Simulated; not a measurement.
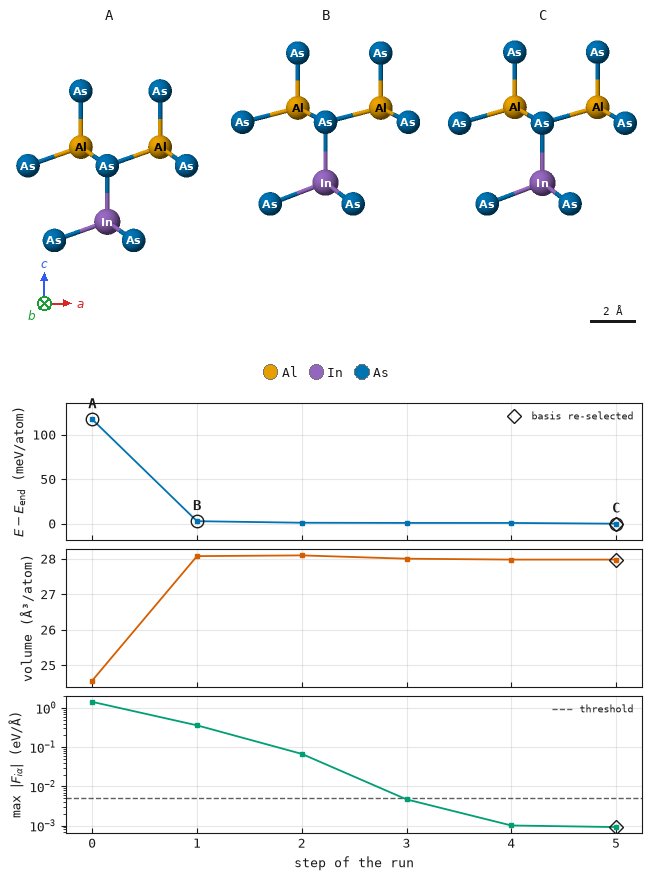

Frames of a relaxation of solid AlIn$_{3}$As$_{4}$ (a generated structure, set up in R3m), marked on the history of the run. The picture is a ball-and-stick view of the atoms within 4.2 Å of the atom that moves most (axes of the conventional cell (3 times the calculation's cell)), seen along the b axis. Lengths and directions refer to the drawn axes.

All numbers below come from DFT, PBE, plane waves, PAW.

Input
```yaml
crystal:
  lattice:
    - [2.0556730294, 1.1868433769, 13.4276]
    - [-2.0556730294, 1.1868433769, 13.4276]
    - [0.0, -2.3736867538, 13.4276]
  atoms:
    - { symbol: Al, position: [1.0, 0.0, 0.0] }
    - { symbol: In, position: [0.25, 0.25, 0.25] }
    - { symbol: In, position: [0.5, 0.5, 0.5] }
    - { symbol: In, position: [0.75, 0.75, 0.75] }
    - { symbol: As, position: [0.3125, 0.3125, 0.3125] }
    - { symbol: As, position: [0.5625, 0.5625, 0.5625] }
    - { symbol: As, position: [0.8125, 0.8125, 0.8125] }
    - { symbol: As, position: [0.0625, 0.0625, 0.0625] }
kpoints:
  mp_grid: { grid: [6, 6, 6] }
hamiltonian:
  xc: pbe
scf:
  occupations: { method: fermi_dirac, width: 0.02 }
relax:
  f_tol: 0.005
  cell: {}
output:
  write_density: true
  write_potential: true
  elf: true
  volumetric_format: npy
```

Launched with:
```bash
dft run input.yaml --threads 4 --pin off --max-ram 6451MiB --backend cpu --events-out ev --progress --plain --runs-dir out
```

> What happens along the run?

The atom that moves furthest relative to the cell is As5 (0.16 Å along +c). By element the largest moves are As 0.16 Å, In 0.10 Å. Al stays in place. The drawn cell changes as follows: a = b 4.111 → 4.293 Å (+4.4 %), c 40.283 → 42.070 Å (+4.4 %); the volume changes by +13.9 %. Among the contacts that change: In2–As5 2.518 → 2.686 Å, In2–As6 2.518 → 2.651 Å, Al1–As5 2.518 → 2.580 Å, Al1–As8 2.518 → 2.475 Å. Bond angles that change, for instance: As5–Al1–As8 109.5° → 106.1°, Al1–As5–In2 109.5° → 106.1°, Al1–As5–Al1 109.5° → 112.6°. The space group stays R3m (No. 160). The energy falls by 117 meV per atom in 4 accepted moves (5 points after the start). Largest force component: 1.4 eV/Å at the start, 0.00092 eV/Å at the end. Pressure: 9.79 GPa at the start and 0.01 GPa at the end. At 1 point the geometry stayed and the basis and grid were re-selected for the new cell (energy shift of 0.8 meV per atom at most each time). The run took 71 s on 4 threads of Arm Neoverse V1 (shared host), peak memory 0.83 GiB. Energy changes below include the shifts from bases selected anew. From step 0 to 1: As5 moves most (0.21 Å), volume +14.3 %, energy −115 meV per atom. From step 1 to 5: As5 moves most (0.05 Å), volume −0.3 %, energy −2.8 meV per atom.

```tsv
step	E − E(0), meV/atom	largest force component, eV/Å	pressure, GPa	volume, Å³/atom	note
0	0.00	1.4300	9.79	24.570	
1	-114.54	0.3610	-0.25	28.076	
2	-116.29	0.0676	-0.20	28.097	
3	-116.50	0.0047	-0.04	28.004	
4	-116.51	0.0010	0.00	27.979	
5	-117.35	0.0009	0.01	27.979	same geometry, new basis
```
